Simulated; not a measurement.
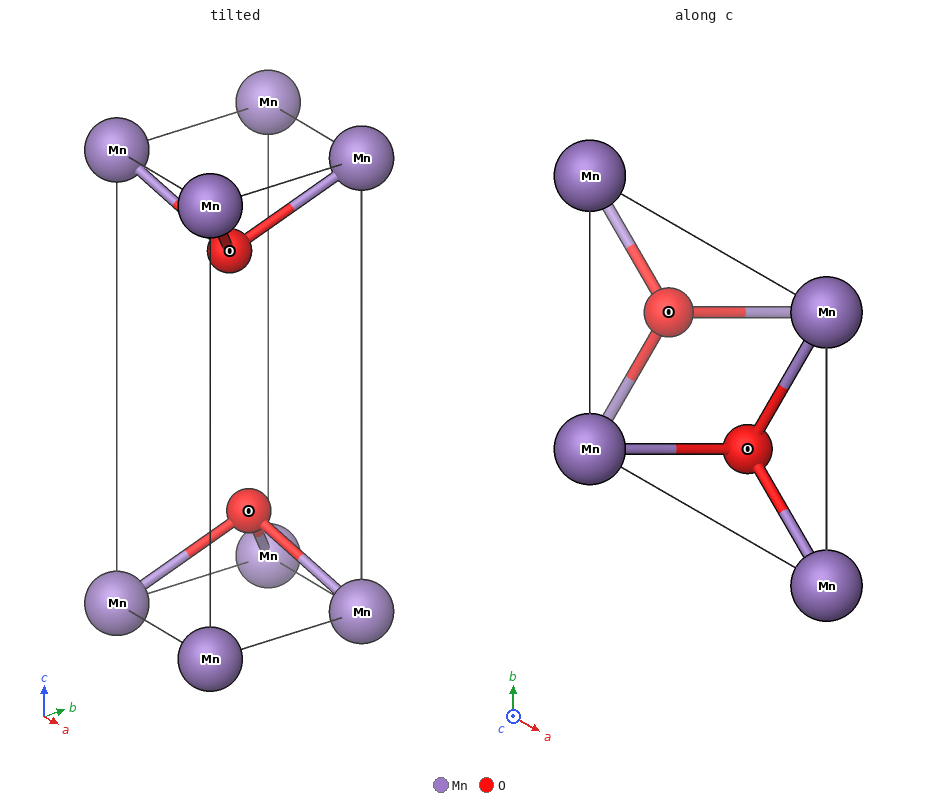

Shown here is a ball-and-stick view of the crystal, taken slightly off an axis and along the c axis. The wireframe shows the conventional unit cell.

MnO₂, cadmium iodide (CdI₂, 1T) type, space group P-3m1 (No. 164), a = 2.877 Å, b = 2.877 Å, c = 5.446 Å, α = 90.00°, β = 90.00°, γ = 120.00°. It goes back to a structure type filled with these elements by a generator (whether the compound takes this form wasn't checked). Earlier steps of the study, as a rule a relaxation of our own, may have changed the cell and positions, so they can lie some per cent off the listed ones. The program was used for an electronic-structure calculation on it.

This one geometry was computed with an electronic-structure code (DFT, plane waves, PAW) at six levels of theory: PBEsol, LDA, PBE with spin-orbit coupling, HSE06, PBE and r2SCAN.

Which level gives the highest pressure at this volume, and what does that say about its equilibrium volume?

Highest: PBE with spin-orbit coupling (0.0 GPa) and PBE (0.0 GPa), which points to the largest equilibrium volume. Lowest, with the smallest volume: LDA (-10.7 GPa). Levels within 0.5 GPa of each other can't be told apart.

How does the band gap change with the level of theory?

LDA: a gap of 0.63 eV on the k-mesh; PBEsol: a gap of 0.91 eV on the k-mesh; PBE with spin-orbit coupling: a gap of 1.02 eV on the k-mesh; PBE: a gap of 1.02 eV on the k-mesh; r2SCAN: a gap of 2.13 eV on the k-mesh; HSE06: a gap of 3.63 eV on the k-mesh.

Collect the results in a table.

| level | cutoff (eV) | k-mesh of the run's cell | gap (eV) | pressure (GPa) | absolute moment (μB/atom) |
| --- | --- | --- | --- | --- | --- |
| PBEsol | 420 | 14×14×6 | 0.91 | -5.4 | 1.02 |
| LDA | 420 | 14×14×6 | 0.63 | -10.7 | 1.01 |
| PBE with spin-orbit coupling | 420 | 14×14×6 | 1.02 | 0.0 | 1.01 |
| HSE06 | 420 | 8×8×4 | 3.63 | -6.3 | 1.10 |
| PBE | 420 | 14×14×6 | 1.02 | 0.0 | 1.02 |
| r2SCAN | 500 | 14×14×6 | 2.13 | -4.3 | 1.04 |

Gaps are taken on the k-mesh or band path of each run.

Wall-clock times with 3 atoms in the input: PBEsol single point, 6.9 s; PBE single point, 7.8 s; LDA single point, 8.2 s; r2SCAN single point, 21 s; PBE single point with spin-orbit coupling, 58 s; HSE06 single point, 66 s. They ran on 2 threads of Arm Neoverse V2. Launch command: `dft run input.yaml --threads 2 --pin off --max-ram 2662MiB --backend cpu --events-out ev --progress --plain --runs-dir out`. The times give a sense of scale, and aren't a controlled comparison. The hosts were shared, so the times are rough. The program was a development build.
